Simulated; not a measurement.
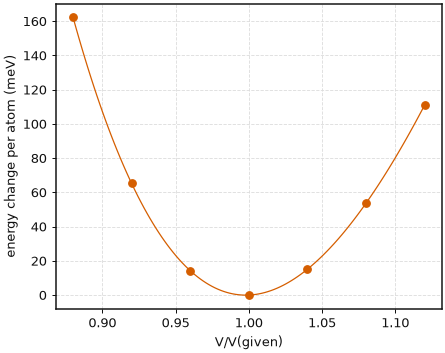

The figure shows the energy change per atom against V/V(given) for Fe, space group P6_3/mmc (No. 194).

The given structure:
```cif
data_structure
_symmetry_space_group_name_H-M 'P 1'
_symmetry_Int_Tables_number 1
_cell_length_a 2.4510
_cell_length_b 2.4510
_cell_length_c 7.8894
_cell_angle_alpha 90.000
_cell_angle_beta 90.000
_cell_angle_gamma 120.000
_cell_volume 41.05
loop_
_atom_site_label
_atom_site_type_symbol
_atom_site_fract_x
_atom_site_fract_y
_atom_site_fract_z
_atom_site_occupancy
Fe1 Fe 0.00000 0.00000 0.00000 1
Fe2 Fe 0.00000 0.00000 0.50000 1
Fe3 Fe 0.33333 0.66667 0.25000 1
Fe4 Fe 0.66667 0.33333 0.75000 1
```

Method: plane-wave DFT, scalar-relativistic PAW made under PBE with cores redone for the functional, no dispersion; the given relaxed cell is scaled uniformly, energy at zero smearing counts from the unscaled cell, pressure at the given Fermi-Dirac smearing is positive in compression. Level: PBE, no spin polarisation.

wave cutoff 420 eV; smearing width 0.1 eV; k mesh 17×17×5.

V(given) is 10.26 Å³/atom.

From this curve and the settings, what does the calculation give for the pressure at the same points?

The pressure falls from 48.79 GPa at V/V(given) 0.88 to −24.82 GPa at 1.12, and changes sign near 1.00.

```tsv
V/V(given)	pressure (GPa)
0.88	48.79
0.92	28.76
0.96	12.76
1.00	-0.01
1.04	-10.22
1.08	-18.35
1.12	-24.82
```

Keep in mind: held non-magnetic: a magnetic state may lie lower.

Cost: 7 timed runs behind this (PBE equation of state; inputs of 4 atoms) took 9 to 15 s of wall time each (median 13 s), on one thread of Intel Xeon Platinum 8259CL (Skylake/Cascade Lake). Launch command: `dft run input.yaml --threads 1 --pin off --max-ram 3584MiB --backend cpu --events-out ev --progress --plain --runs-dir out`. The hosts were shared, so the times are rough. The program was a development build.
